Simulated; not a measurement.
# Geometry relaxation, with input and output: Al3N4 (part 2 of 2)

Continued. System: Al3N4 (7 atoms in the cell). Method: DFT PBE, scalar-relativistic, plane waves, PAW, no spin polarisation; cutoff 420 eV, 12×12×12 k-mesh, Gaussian smearing of 0.1 eV. The structure was made by swapping elements on the sites of another compound; it need not be a known phase. It belongs to a series of runs on one base structure; here: anti-Sn4As3 type (R-3m, No. 166).

Geometry of the input (Å; fractional positions):
```
1.5118  0.8728  8.2274
-1.5118  0.8728  8.2274
0.0000  -1.7457  8.2274
Al 0.0000  0.0000  0.0000
Al 0.5675  0.5675  0.5675
Al 0.4325  0.4325  0.4325
N  0.8723  0.8723  0.8723
N  0.1277  0.1277  0.1277
N  0.7107  0.7107  0.7107
N  0.2893  0.2893  0.2893
```

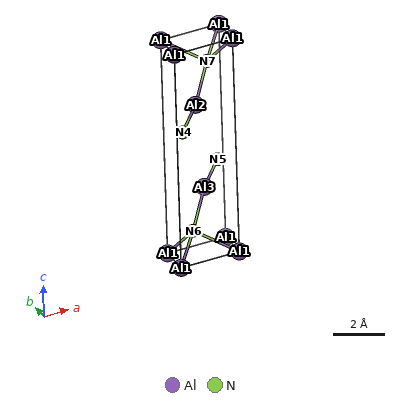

The geometry at step 3 of the log (ball-and-stick view of the reduced cell, seen slightly off an axis; atoms are numbered from 1 in the order of the input).

What the program printed, continued
```
SCF iter   1: F=—  HF=-3149.866400 eV  |F-HF|=—  |Δ(HF+E_count)|=         —  Δρ=1.84e-6  dr2=4.79e-10  ethr=1.76e-7  ⟨swp⟩=3.0  Hψ=34417  notcnv=0
eigensolver tolerance schedule: the retry pair's looser diagonalisation over-reported the residual by 106391.85 of it (diagonalisation noise at an unbounded share of the residual, at the tolerance the schedule requests for it); recorded, not acted on — ethr = c·dr2/N_el stays at c = 1.0e-1
SCF iter   2: F=—  HF=-3149.866383 eV  |F-HF|=—  |Δ(HF+E_count)|=   1.72e-5  Δρ=1.17e-6  dr2=2.28e-10  ethr=1.65e-12  ⟨swp⟩=3.5  Hψ=9947  notcnv=0
iter 3 did not close the SCF: its close was put off for the readings that it lacked (scf_convergence_deferred on its scf_iter line)
SCF iter   3: F=-3149.866383 eV  HF=-3149.866383 eV  |F-HF|=2.60e-10  |Δ(HF+E_count)|=  2.72e-10  Δρ=7.80e-7  dr2=6.53e-11  ethr=1.00e-12  ⟨swp⟩=1.0  Hψ=4158  notcnv=0
iter 4 did not close the SCF: its close was put off for the readings that it lacked (scf_convergence_deferred on its scf_iter line)
SCF iter   4: F=-3149.866383 eV  HF=-3149.866383 eV  |F-HF|=9.09e-12  |Δ(HF+E_count)|=  2.70e-10  Δρ=1.30e-7  dr2=1.54e-11  ethr=1.00e-12  ⟨swp⟩=1.6  Hψ=5152  notcnv=0
iter 5 did not close the SCF: its close was put off for the readings that it lacked (scf_convergence_deferred on its scf_iter line)
SCF iter   5: F=-3149.866383 eV  HF=-3149.866383 eV  |F-HF|=4.55e-13  |Δ(HF+E_count)|=  1.82e-12  Δρ=3.46e-8  dr2=7.25e-13  ethr=1.00e-12  ⟨swp⟩=1.0  Hψ=4158  notcnv=0
iter 6 did not close the SCF: its close was put off for the readings that it lacked (scf_convergence_deferred on its scf_iter line)
SCF iter   6: F=-3149.866383 eV  HF=-3149.866383 eV  |F-HF|=4.55e-13  |Δ(HF+E_count)|=  4.55e-13  Δρ=1.83e-8  dr2=1.13e-13  ethr=1.00e-12  ⟨swp⟩=1.0  Hψ=4158  notcnv=0
SCF iter   7: F=-3149.866383 eV  HF=-3149.866383 eV  |F-HF|=0.00e0  |Δ(HF+E_count)|=  1.36e-12  Δρ=5.65e-9  dr2=1.26e-14  ethr=1.00e-12  ⟨swp⟩=1.9  Hψ=9912  notcnv=0
SCF 6 converged in 7 iterations: F = -3149.866383 eV  dr2 = 1.26e-14
relax step   6: F+E_penalty+E_count = -3149.86638291 eV  Δ(F+E_penalty+E_count) = +2.974e-5 eV  max|allowed force component| = 1.102e-3 eV/Å  Δτ_max = 0.0000 Å  P = -0.002 GPa  Ω = 65.102 Å³  stress off target by 4.63e-3 GPa  SCF on the basis re-selected at this cell (its energy is not comparable with the rows above)  (7 SCF iters)
```

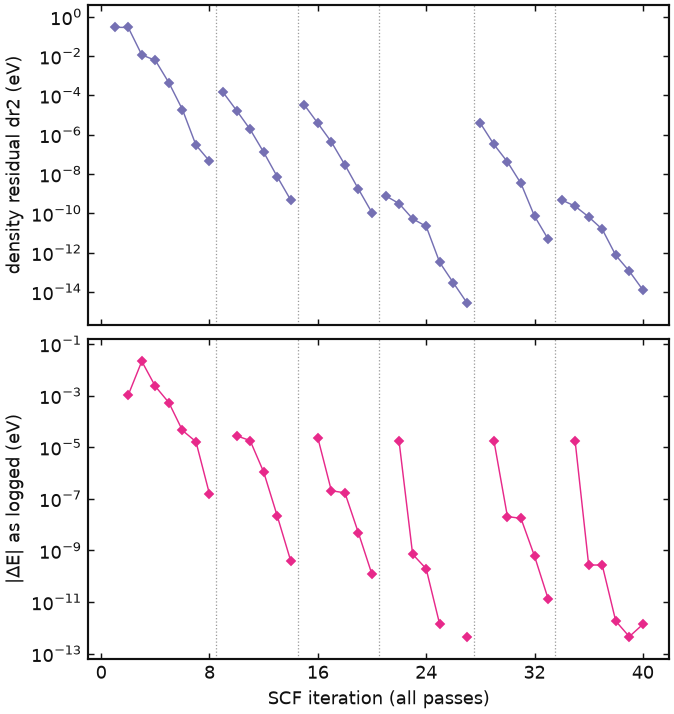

Convergence of the self-consistent field: density residual dr2 and size of the energy change against the SCF iteration. The dotted lines part the SCF passes of the relaxation: geometry steps, rejected trials and re-solves on a re-selected basis. The 6 passes take 6 to 8 iterations each, 40 in all.

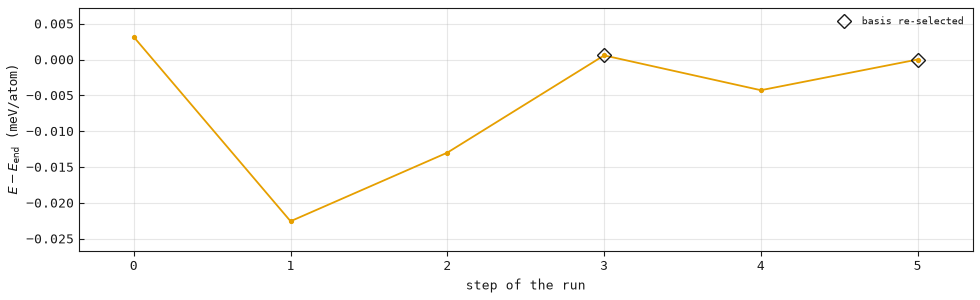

Progress of the relaxation, step by step (the first geometry is step 0 here and step 1 in the log). No atom moves by more than 0.005 Å relative to the cell. After 3 geometry steps the energy has fallen by next to nothing (0.0 meV per atom). Largest force component: 0.011 eV/Å at the start, 0.0011 eV/Å at the end. Pressure: −0.03 GPa at the start and 0.00 GPa at the end. 1 further SCF at an unchanged geometry re-selected the plane-wave basis for the new cell. The energy change given includes the shifts at the re-selections in mid-walk, which come without any move. A last SCF at the same geometry on a re-selected plane-wave basis shifts the energy by +0.0 meV per atom.

```
basis re-selected at this cell: Δ(F+E_penalty+E_count) = +2.974e-5 eV, ΔP = -0.000 GPa vs the last step (what re-selecting the basis moved, of the pressure what is left beyond the Pulay correction that the steps carried, after the strain that the cell walked since its last selection, with what the two solves' SCF thresholds leave and, on support functions, any second-order correction that the steps lacked; it is no measure of the basis error at this ecutwfc). This SCF's stress stands 4.63e-3 GPa from its target on what of the cell is left free (relax.cell.stress_tol is 5.00e-2 GPa) and its largest allowed force component is 1.10e-3 eV/Å (relax.f_tol is 1.00e-2 eV/Å): within both
SCF converged after 7 iterations
Free energy (F): -3149.866383 eV
Harris-Foulkes:  -3149.866383 eV  (|F-HF|=0.00e0)
Internal energy: -3149.849139 eV  (E = F + TS)
E sigma→0 (E₀):  -3149.857761 eV
Entropy (-TS):   -0.017244 eV (-2.463 meV/atom)
Fermi energy:    8.565818 eV
--- Per-component energies (eV) ---
  E_band       = 74.949310
  E_kinetic    = 599.303292
  E_local      = -726.639958  (includes V_loc(G=0)·N_el)
  E_nonlocal   = 212.202289
  E_hartree    = 236.245781
  E_xc         = -362.639241
  E_vxc        = -396.566125  (∫ρ·V_xc dr)
  E_paw        = -1909.869784  (= ΣΔE_a)
  E_vpaw       = -85.842118  (= ΣTr[D̂ρ^β])
  E_aug_tail   = 0.000367  (compensation charges beyond the density's cutoff)
  E_ewald      = -1198.451884
  E_smearing   = -0.017244  (= −TS)
  E_closure    = 0.000000  (closes the sum)
  Σ components = -3149.866383   (vs F -3149.866383, Δ=0.00e0)
--- Forces (eV/Å), atoms counted from 1 ---
  atom   1  Al     0.00000000    -0.00000000     0.00000000
  atom   2  Al     0.00000000    -0.00000000     0.00110189
  atom   3  Al     0.00000000     0.00000000    -0.00110189
  atom   4  N      0.00000000     0.00000000    -0.00051677
  atom   5  N      0.00000000     0.00000000     0.00051677
  atom   6  N      0.00000000    -0.00000000     0.00105490
  atom   7  N      0.00000000     0.00000000    -0.00105490
  max |Σ_I F_I| component: 4.63e-18 eV/Å
--- Stress (GPa, compression-positive) ---
       -0.000443       0.000000      -0.000000
        0.000000      -0.000443       0.000000
       -0.000000       0.000000      -0.004634
  P = ⅓ Tr σ = -0.0018 GPa (-0.018 kbar)
--- Band table (eV; the first three rows and the last of 189) ---
  k-point 0: bands = ["-8.1170", "-6.7688", "-6.1561", "-3.9685", "2.5111", "6.2760", "6.6134", "7.1740", "7.1740", "7.6864", "7.6864", "7.9035", "7.9035", "8.4776", "8.4776", "10.1703", "13.9471", "14.1228", "16.4129", "17.1954", "18.9189", "18.9189"]
  k-point 1: bands = ["-8.0094", "-6.6846", "-6.0627", "-3.9407", "2.6197", "5.9756", "6.1886", "6.7740", "7.0298", "7.5052", "7.7129", "7.9042", "7.9334", "8.1394", "8.4776", "10.0562", "14.3919", "14.5227", "16.6351", "17.4269", "18.2292", "19.1474"]
  k-point 2: bands = ["-7.6927", "-6.4393", "-5.7957", "-3.8746", "2.9289", "5.0580", "5.2990", "5.8636", "6.7050", "7.0627", "7.1256", "7.9278", "7.9349", "8.0395", "8.4110", "9.7322", "15.1167", "15.3085", "16.8388", "17.5880", "17.8313", "19.1580"]
  k-point 188: bands = ["-7.9278", "-7.4105", "-4.9333", "-4.8511", "3.4004", "4.3644", "7.2873", "7.2873", "7.4086", "7.4086", "8.2033", "8.2033", "8.3428", "8.3428", "8.5111", "9.2393", "14.1367", "14.3245", "16.3247", "16.8094", "18.8475", "18.8475"]
--- Relaxed structure (4 steps of the walk, 4 accepted, 2 SCFs on fresh bases) ---
  F+E_penalty+E_count = -3149.86638291 eV   max|allowed force component| = 1.102e-3 eV/Å   (the final SCF, on the basis selected at the relaxed cell)
  cell:  # Å, volume = 65.1020 Å³
    - [1.5119406437171643, 0.8729193376488411, 8.221182844700802]
    - [-1.5119406437171643, 0.8729193376488411, 8.221182844700802]
    - [-6.987567591265289e-19, -1.7458386752976822, 8.221182844700802]
  atoms:
    - { symbol: Al, position: [-3.1376237725408878e-21, -3.1376237725410194e-21, -3.1376237725409066e-21] }
    - { symbol: Al, position: [0.5674185738001976, 0.5674185738001976, 0.5674185738001976] }
    - { symbol: Al, position: [0.4325814261998025, 0.4325814261998025, 0.4325814261998025] }
    - { symbol: N, position: [0.8722892376628025, 0.8722892376628025, 0.8722892376628025] }
    - { symbol: N, position: [0.12771076233719744, 0.12771076233719744, 0.12771076233719744] }
    - { symbol: N, position: [0.7107240544327798, 0.7107240544327798, 0.7107240544327798] }
    - { symbol: N, position: [0.28927594556722, 0.28927594556722, 0.28927594556722] }
```

Trajectory as extended XYZ (Å, eV, eV/Å), 6 frames, from step=1 to step=6
```
7
Lattice="1.5118 0.8728 8.2274 -1.5118 0.8728 8.2274 0.0000 -1.7457 8.2274" Properties=species:S:1:pos:R:3:forces:R:3 step=1 energy=-3149.86636 pressure_GPa=-0.03
Al    0.0000    0.0000    0.0000    0.0000   0.0000   0.0000
Al    0.0000    0.0000   14.0066    0.0000   0.0000  -0.0112
Al    0.0000    0.0000   10.6755    0.0000   0.0000   0.0112
N     0.0000    0.0000   21.5314    0.0000   0.0000   0.0012
N     0.0000    0.0000    3.1507    0.0000   0.0000  -0.0012
N     0.0000    0.0000   17.5414    0.0000   0.0000   0.0011
N     0.0000    0.0000    7.1406    0.0000   0.0000  -0.0011
7
Lattice="1.5119 0.8729 8.2207 -1.5119 0.8729 8.2207 0.0000 -1.7457 8.2207" Properties=species:S:1:pos:R:3:forces:R:3 step=2 energy=-3149.86654 pressure_GPa=0.01
Al    0.0000    0.0000    0.0000    0.0000   0.0000   0.0000
Al    0.0000    0.0000   13.9930    0.0000   0.0000   0.0092
Al    0.0000    0.0000   10.6691    0.0000   0.0000  -0.0092
N     0.0000    0.0000   21.5117    0.0000   0.0000   0.0013
N     0.0000    0.0000    3.1505    0.0000   0.0000  -0.0013
N     0.0000    0.0000   17.5283    0.0000   0.0000   0.0017
N     0.0000    0.0000    7.1339    0.0000   0.0000  -0.0017
7
Lattice="1.5118 0.8728 8.2240 -1.5118 0.8728 8.2240 0.0000 -1.7457 8.2240" Properties=species:S:1:pos:R:3:forces:R:3 step=3 energy=-3149.86647 pressure_GPa=-0.01
Al    0.0000    0.0000    0.0000    0.0000   0.0000   0.0000
Al    0.0000    0.0000   13.9997    0.0000   0.0000  -0.0002
Al    0.0000    0.0000   10.6723    0.0000   0.0000   0.0002
N     0.0000    0.0000   21.5214    0.0000   0.0000   0.0010
N     0.0000    0.0000    3.1506    0.0000   0.0000  -0.0010
N     0.0000    0.0000   17.5348    0.0000   0.0000   0.0009
N     0.0000    0.0000    7.1371    0.0000   0.0000  -0.0009
7
Lattice="1.5118 0.8728 8.2240 -1.5118 0.8728 8.2240 0.0000 -1.7457 8.2240" Properties=species:S:1:pos:R:3:forces:R:3 step=4 energy=-3149.86638 pressure_GPa=-0.01
Al    0.0000    0.0000    0.0000    0.0000   0.0000   0.0000
Al    0.0000    0.0000   13.9997    0.0000   0.0000  -0.0002
Al    0.0000    0.0000   10.6723    0.0000   0.0000   0.0002
N     0.0000    0.0000   21.5214    0.0000   0.0000   0.0010
N     0.0000    0.0000    3.1506    0.0000   0.0000  -0.0010
N     0.0000    0.0000   17.5348    0.0000   0.0000   0.0009
N     0.0000    0.0000    7.1371    0.0000   0.0000  -0.0009
7
Lattice="1.5119 0.8729 8.2212 -1.5119 0.8729 8.2212 0.0000 -1.7458 8.2212" Properties=species:S:1:pos:R:3:forces:R:3 step=5 energy=-3149.86641 pressure_GPa=-0.00
Al    0.0000    0.0000    0.0000    0.0000   0.0000   0.0000
Al    0.0000    0.0000   13.9946    0.0000   0.0000   0.0011
Al    0.0000    0.0000   10.6690    0.0000   0.0000  -0.0011
N     0.0000    0.0000   21.5137    0.0000   0.0000  -0.0005
N     0.0000    0.0000    3.1498    0.0000   0.0000   0.0005
N     0.0000    0.0000   17.5290    0.0000   0.0000   0.0011
N     0.0000    0.0000    7.1346    0.0000   0.0000  -0.0011
7
Lattice="1.5119 0.8729 8.2212 -1.5119 0.8729 8.2212 0.0000 -1.7458 8.2212" Properties=species:S:1:pos:R:3:forces:R:3 step=6 energy=-3149.86638 pressure_GPa=-0.00
Al    0.0000    0.0000    0.0000    0.0000   0.0000   0.0000
Al    0.0000    0.0000   13.9946    0.0000   0.0000   0.0011
Al    0.0000    0.0000   10.6690    0.0000   0.0000  -0.0011
N     0.0000    0.0000   21.5137    0.0000   0.0000  -0.0005
N     0.0000    0.0000    3.1498    0.0000   0.0000   0.0005
N     0.0000    0.0000   17.5290    0.0000   0.0000   0.0011
N     0.0000    0.0000    7.1346    0.0000   0.0000  -0.0011
```

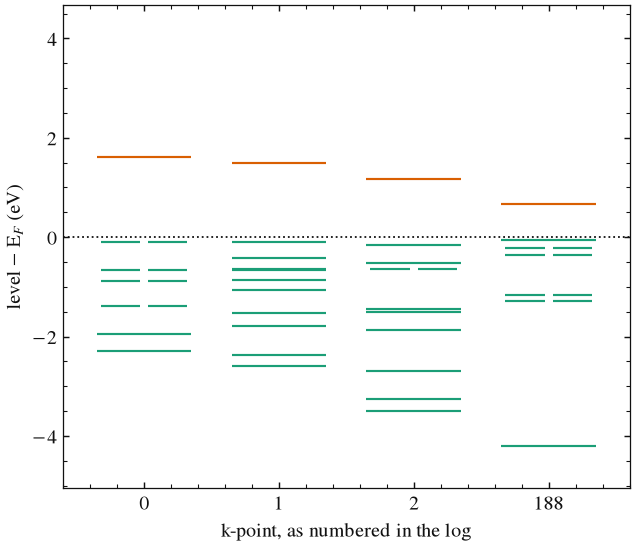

Kohn–Sham levels near the Fermi level (dotted) at the few k-points that the log prints; levels within 0.02 eV of each other stand side by side. The system is metallic on the full mesh.

Key numbers

```csv
quantity,value
outcome,converged
space group (tolerance 0.01 Å),R-3m (166)
electrons treated,29
free energy,−3149.8664 eV
Fermi energy,8.566 eV
gap on the k-point mesh,none (metallic)
pressure,0.00 GPa
final volume,65.10 Å³
largest force (length of the vector) at the end,0.001 eV/Å
final cell,"a = 8.405 Å, b = 8.405 Å, c = 8.405 Å, α = 20.73°, β = 20.73°, γ = 20.73°"
wall time,93 s
peak memory,0.49 GiB
```

Remarks

The cell holds an odd number of electrons but the run has no spin polarisation.

Hardware used: one thread of Arm Neoverse V2. The host was shared, and the program was a development build.
